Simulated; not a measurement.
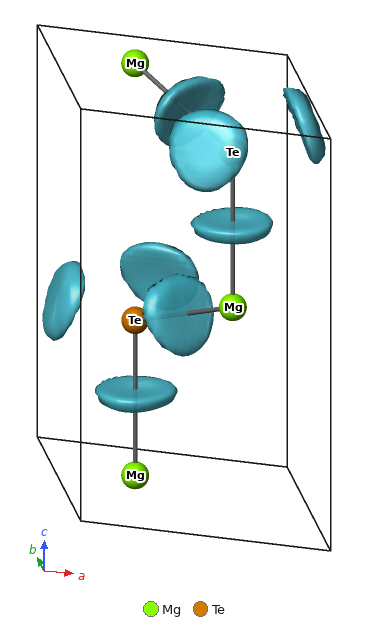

Figure 1: MgTe. Isosurface of the electron localisation function at 0.8 (cyan), seen at an oblique angle. Core shells and regions of very low density are left out. Sticks mark near contacts.

Space group P6₃mc; started from the wurtzite prototype, which need not be the ambient phase.

Method: DFT, HSE06, plane waves, PAW.

Core electrons are frozen (PAW), and the valence fields are smoothed inside the atomic spheres.

Input file:

```
crystal:
  lattice:
    - [4.5776356501, 0.0, 0.0]
    - [-2.2888178251, 3.9643487623, 0.0]
    - [0.0, 0.0, 7.4550892427]
  atoms:
    - { symbol: Mg, position: [0.3333333333, 0.6666666667, -0.0006080525] }
    - { symbol: Mg, position: [0.6666666667, 0.3333333333, 0.4993919475] }
    - { symbol: Te, position: [0.3333333333, 0.6666666667, 0.3756080525] }
    - { symbol: Te, position: [0.6666666667, 0.3333333333, 0.8756080525] }
kpoints:
  mp_grid: { grid: [6, 6, 2] }
  band_path:
    path:
      - [0.0, 0.0, 0.0]
      - [0.5, 0.0, 0.0]
      - [0.3333333333, 0.3333333333, 0.0]
      - [0.0, 0.0, 0.5]
      - [0.5, 0.0, 0.5]
      - [0.3333333333, 0.3333333333, 0.5]
      - [-0.010417, 0.005208, 0.0]
    npoints: 1
hamiltonian:
  xc: hse06
scf:
  occupations: { method: fixed }
  n_extra_bands: 5
output:
  forces: true
  stress: true
  eigenvalues: true
  write_density: true
  write_potential: true
  elf: true
  volumetric_format: npy
```

Command:

```sh
dft run input.yaml --threads 2 --pin off --max-ram 2211MiB --backend cpu --events-out ev --progress --plain --runs-dir out
```

Below, planes, directions and counts refer to the conventional cell (a = 4.58 Å, b = 4.58 Å, c = 7.46 Å, α = 90.00°, β = 90.00°, γ = 120.00°).

### Where are the electrons localised?

The surface consists of eight lobes of the valence shell of Te pointing towards Mg (polar bonds), counted in one cell of 4 atoms. Any copies at cell faces, edges or corners count once.

Values along some short contacts:
Mg–Te (2.80 Å): the ELF peaks at about 0.85 in the valence shell of Te, 1.4 Å from its nucleus, and is about 0.85 at the midpoint.

### Does the calculation give a band gap?

It is gapped, with a Kohn–Sham gap of 3.3 eV on the k-point mesh, an upper bound to the gap of this method.

Run time: the HSE06 single point behind this (4 atoms in its input) took 70 s of wall time on 2 threads (processor not recorded). The program was a development build.
